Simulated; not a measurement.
Consider Sc.

Input

```
crystal:
  lattice:
    - [2.8933704986, 0.0, 0.0]
    - [0.0, 2.8933704986, 0.0]
    - [0.0, 0.0, 2.8933704986]
  atoms:
    - { symbol: Sc, position: [0.0, 0.0, 0.0], spin: 0.596 }
hamiltonian:
  xc: pbe
  pseudopotentials:
    kind: paw
    paw:
      Sc: "pseudopotentials/Sc.paw"
basis:
  ecutwfc: 420
  fft_grid_basis: typed
kpoints:
  mp_grid: { grid: [12, 12, 12], shift: [0, 0, 0] }
magnetization:
  spin_polarized: true
scf:
  occupations: { method: fermi_dirac, width: 0.05 }
  lower_state_search: "off"
output:
  stress: true
  write_density: true
  write_potential: true
  elf: true
  volumetric_format: npy
```

Command:

```sh
dft run input.yaml --threads 2 --pin off --max-ram 6144MiB --backend cpu --events-out ev --progress --plain --runs-dir out
```

Below, planes, directions and counts refer to the conventional cell (a = 2.89 Å, b = 2.89 Å, c = 2.89 Å, α = 90.00°, β = 90.00°, γ = 90.00°).

Space group Pm-3m; set up as Sc, simple cubic; a generated structure, not necessarily the stable one; changed on purpose from its base cell (volume × 0.92); computed pressure about 3 GPa in this cell; spin-polarised.

Level of theory: DFT, PBE, plane waves (420 eV) with PAW, scalar-relativistic.

Q: Predict the valence pseudo-density, electron localisation function and spin density between the atoms.

A: Sc–Sc (2.89 Å): the density is about 0.14 e/Å³ at the midpoint; the ELF is about 0.15 at the midpoint: no shared electron pair shows on this line.
The largest spin moments sit on Sc: +0.6 μB in one cell of 1 atoms: parallel main moments, as they must be, since the calculation's own cell holds one magnetic site. The cell of the calculation (1 atoms) carries 0.9 μB of net spin moment.

Q: Does the calculation give a band gap?

A: It is gapless in this calculation (a metal or semimetal).

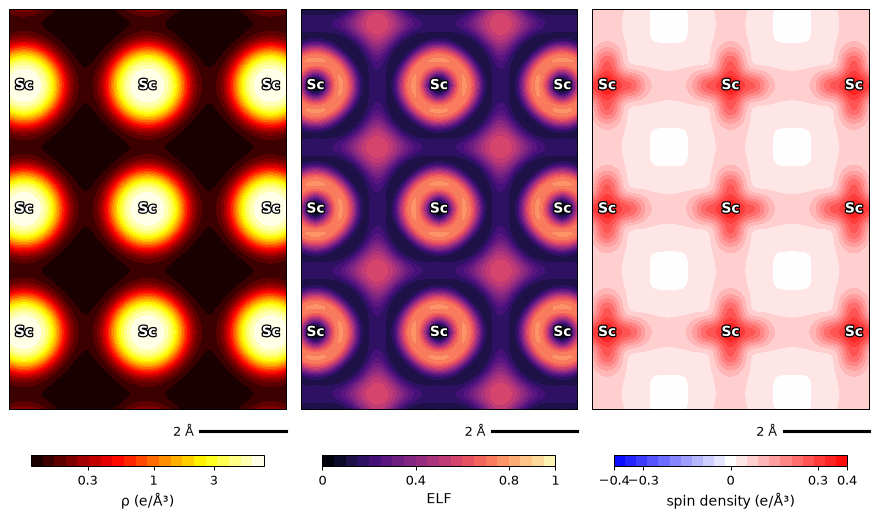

Computed valence pseudo-density, electron localisation function and spin density on the (010) plane of the conventional cell, in this order. 

The density is the valence pseudo-density of a PAW calculation; it isn't the true density close to the nuclei.

Cost: a run of the PBE equation of state behind this took 2.4 s of wall time on 2 threads of Arm Neoverse V2, with a peak memory of 0.32 GiB. The host was shared with other jobs. The program was a development build.
